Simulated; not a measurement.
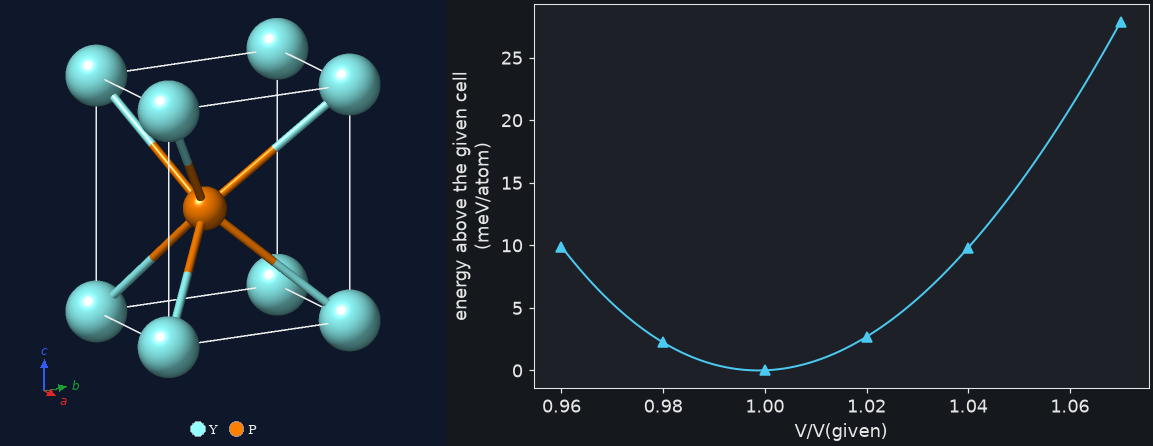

The picture above shows the energy above the given cell against V/V(given) for YP, space group P-6m2 (No. 187) (cell built by us, not taken from a database). The conventional cell is drawn beside the plot.

Starting cell:
```cif
data_structure
_symmetry_space_group_name_H-M 'P 1'
_symmetry_Int_Tables_number 1
_cell_length_a 3.9110
_cell_length_b 3.9110
_cell_length_c 3.5718
_cell_angle_alpha 90.000
_cell_angle_beta 90.000
_cell_angle_gamma 120.000
_cell_volume 47.31
loop_
_atom_site_label
_atom_site_type_symbol
_atom_site_fract_x
_atom_site_fract_y
_atom_site_fract_z
_atom_site_occupancy
Y1 Y 0.00000 0.00000 0.00000 1
P1 P 0.66667 0.33333 0.50000 1
```

Method: plane-wave density functional theory, PAW datasets, Gaussian smearing 0.05 eV: equation of state, the given cell scaled in volume with shape and atoms relaxed at each volume (as far as symmetry leaves them free); third-order Birch-Murnaghan fit. Level: r2SCAN, no spin polarisation.

- PAW set: soft_2
- wave cutoff: 500 eV
- k mesh: 10×10×10
- symmetry use: detected

V(given) is 23.66 Å³/atom.

From this curve and the settings, what does the calculation give for the pressure at the same points?

The pressure falls from 3.566 GPa at V/V(given) 0.96 to −4.996 GPa at 1.07, and changes sign near 1.00.

```tsv
V/V(given)	pressure (GPa)
0.96	3.566
0.98	1.643
1.00	-0.101
1.02	-1.682
1.04	-3.108
1.07	-4.996
```

Wall-clock times with 2 atoms in the input, where recorded: r2SCAN fixed-volume relaxation (5 runs), 26 to 32 s each; r2SCAN single point, 31 s. They ran on 2 threads of Arm Neoverse V2. Launch command: `dft run input.yaml --threads 2 --pin off --max-ram 2662MiB --backend cpu --events-out ev --progress --plain --runs-dir out`. This isn't a like-for-like benchmark. The hosts were shared with other jobs. The program was a development build.
